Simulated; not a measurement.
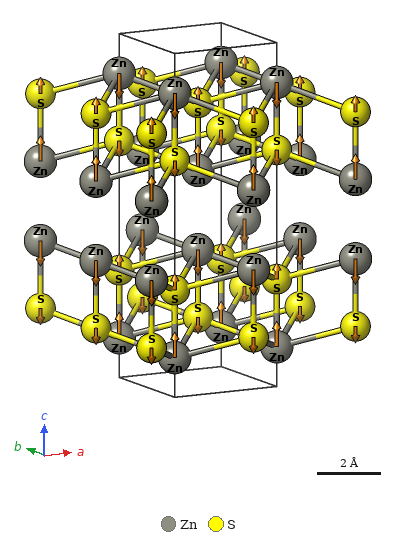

This is a relaxation of crystalline ZnS (built on the HgF-139 type type). The starting structure is drawn; orange arrows show the displacements (the part carried along by the change of the cell is left out), at their true length.

A ball-and-stick model of the conventional cell (2 times the calculation's cell), seen from a free direction. Lengths and directions refer to the drawn axes.

The calculation used an electronic-structure code, DFT, PBEsol, plane waves, PAW.

Input
```yaml
crystal:
  lattice:
    - [-1.86381855, 1.86381855, 5.62641987]
    - [1.86381855, -1.86381855, 5.62641987]
    - [1.86381855, 1.86381855, -5.62641987]
  atoms:
    - { symbol: Zn, position: [0.88451596, 0.88451596, 0.0] }
    - { symbol: Zn, position: [0.11548404, 0.11548404, 0.0] }
    - { symbol: S, position: [0.6881518, 0.6881518, 0.0] }
    - { symbol: S, position: [0.3118482, 0.3118482, 0.0] }
kpoints:
  mp_grid: { grid: [8, 8, 8] }
hamiltonian:
  xc: pbesol
scf:
  occupations: { method: fermi_dirac, width: 0.03 }
relax:
  f_tol: 0.01
  cell: {}
  max_steps: 120
```

Launched with:
```bash
dft run input.yaml --threads 2 --pin off --max-ram 2211MiB --backend cpu --events-out ev --progress --plain --runs-dir out
```

Q: Atoms of which element are displaced furthest, and by how much?

A: Zinc: up to 0.86 Å, against 0.57 Å for sulfur.

Q: What happened in the run?

A: After 15 accepted moves (18 points after the start) the energy has fallen by 644 meV per atom. The largest force component goes from 2.5 to 0.0017 eV/Å. The pressure goes from −2.57 to 0.01 GPa. The line search rejected the trial step at point 10 of the run, counted from 0. At 2 points the geometry stayed and the basis and grid were re-selected for the new cell (energy shift of 1.8 meV per atom at most each time). The largest moves relative to the cell, 0.86 Å, are those of Zn1 and Zn2. Zn2 goes along +c. Largest moves by element: Zn 0.86 Å, S 0.57 Å. The drawn cell changes as follows: a = b 3.728 → 3.448 Å (−7.5 %), c 11.253 → 13.757 Å (+22.3 %); the volume changes by +4.6 %. Some distances before and after: Zn1–S4 2.760 → 2.476 Å, Zn1–S3 2.210 → 2.404 Å. Bond angles that change, for instance: S3–Zn2–S4 72.8° → 100.1°, Zn1–S3–Zn2 107.2° → 79.9°, S3–Zn2–S3 145.5° → 159.9°. The space group stays I4/mmm (No. 139). The run took 2 min on 2 threads of AMD EPYC 7571 (shared host), peak memory 0.47 GiB.

Limits of the set-up: without a dispersion correction the spacing of layers or molecules that only dispersion holds together is unreliable.
